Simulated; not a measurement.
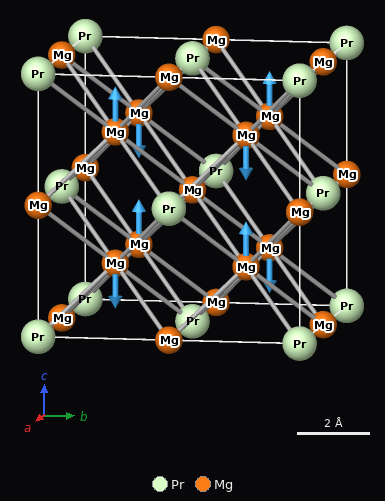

One vibrational mode of crystalline PrMg₃ (a generated structure) at the zone centre. The blue arrows give the relative displacements of the atoms. A ball-and-stick model of the conventional cell (4 times the calculation's cell), seen slightly off an axis. Lengths and directions refer to the drawn axes.

Computed with DFT PBE, scalar-relativistic, plane waves, PAW; 4f electrons in the core of a trivalent norm-conserving potential.

Input file:
```yaml
crystal:
  lattice:
    - [0.0, 3.7188496791, 3.7188496791]
    - [3.7188496791, 0.0, 3.7188496791]
    - [3.7188496791, 3.7188496791, 0.0]
  atoms:
    - { symbol: Pr, position: [0.0, 0.0, 0.0] }
    - { symbol: Mg, position: [0.25, 0.25, 0.25] }
    - { symbol: Mg, position: [0.75, 0.75, 0.75] }
    - { symbol: Mg, position: [0.5, 0.5, 0.5] }
basis:
  ecutwfc: 660
kpoints:
  mp_grid: { grid: [12, 12, 12] }
hamiltonian:
  xc: pbe
  pseudopotentials:
    kind: paw
    paw: { Pr: "pseudopotentials/pbe/nc/lanthanide_3plus/Pr.nc.paw" }
scf:
  occupations: { method: fermi_dirac, width: 0.15 }
output:
  eigenvalues: true
phonons:
  method: dfpt
  eigenvectors: true
```

Run as
```bash
dft run input.yaml --threads 1 --pin off --max-ram 2560MiB --backend cpu --events-out ev --progress --plain --runs-dir out
```

The frequencies depend somewhat on the k-mesh and the smearing.

### Describe the mode and give its frequency.

This is the T₂g mode (triply degenerate; one member of the set is drawn) at 188 cm⁻¹, optical level 2 of 3, counted from below, Raman-active by symmetry. The Pr and Mg (4b) atoms stay at rest; atoms of one kind move against one another, with no net shift of their sublattice.

Run time: the PBE phonon run behind this took 17 min of wall time on one thread of Intel Xeon at 2.5 GHz (Skylake/Cascade Lake), with a peak memory of 2 GiB. The host was shared, and the program was a development build.
